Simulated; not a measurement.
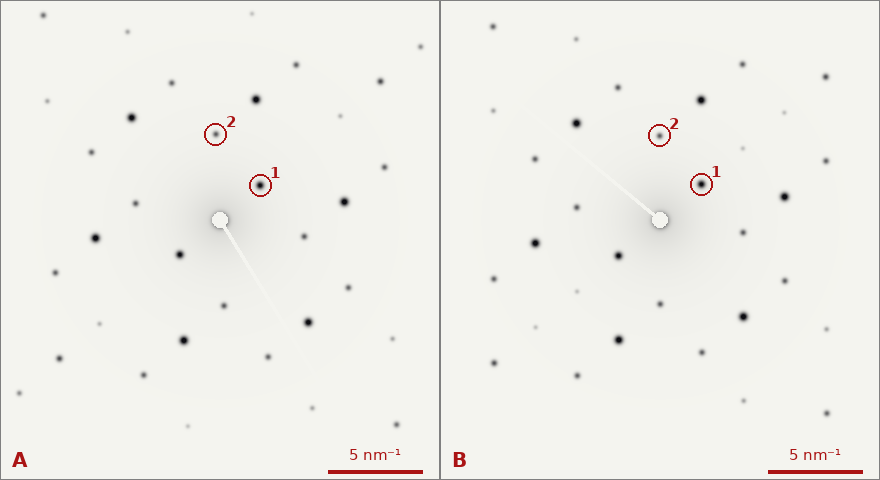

Kinematic electron diffraction patterns (200 kV, B = 0.5 Å², same scale) along [110] of the run's own cell, for the start and the end of one relaxation of LiVO2 with DFT, PAW plane waves, r2scan+U. k mesh 4×3×7. The start is a generated model structure, and the relaxation ends in the nearest stationary point of its symmetry, not necessarily the ground state. Spot 1 is -1 1 0 and spot 2 is -1 1 1 in both.

Start structure:

```yaml
crystal:
  lattice:
    - [4.52433, 0.00000, 0.00000]
    - [0.00000, 5.68954, 0.00000]
    - [0.00000, 0.00000, 2.77751]
  atoms:
    - { symbol: Li, position: [0.25000, 0.11610, 0.25000] }
    - { symbol: Li, position: [0.75000, 0.88390, 0.75000] }
    - { symbol: V, position: [0.25000, 0.63477, 0.25000] }
    - { symbol: V, position: [0.75000, 0.36523, 0.75000] }
    - { symbol: O, position: [0.75000, 0.14230, 0.25000] }
    - { symbol: O, position: [0.25000, 0.85770, 0.75000] }
    - { symbol: O, position: [0.75000, 0.59930, 0.25000] }
    - { symbol: O, position: [0.25000, 0.40070, 0.75000] }
```

> Which pattern belongs to the start structure, and which to the relaxed one?

A is the start: its cell gives d(1) = 3.541 Å, d(2) = 2.185 Å and an angle of 51.9°. B is the relaxed structure, with d(1) = 3.429 Å (-3.2 %), d(2) = 2.232 Å (+2.1 %) and 49.4°.

> What did the relaxation do to the structure and the energy?

The volume changed by +2.7 % to 9.18 Å³ an atom; with the mean shift removed, the atoms moved by up to 0.07 Å relative to the cell (Li most); the space group stayed Pmmn (No. 59); the free energy fell by 110 meV an atom. Relaxed cell: a = 4.190 Å, b = 5.964 Å, c = 2.940 Å, α = 90.00°, β = 90.00°, γ = 90.00°.

Time and hardware: the run behind this (8 atoms in its input) took 3.9 min on 2 threads of Arm Neoverse V1, with a peak memory of 0.65 GiB. Command: `dft run input.yaml --threads 2 --pin off --max-ram 4096MiB --backend cpu --events-out ev --progress --plain --runs-dir out`. The host was shared with other jobs. The program was a development build.
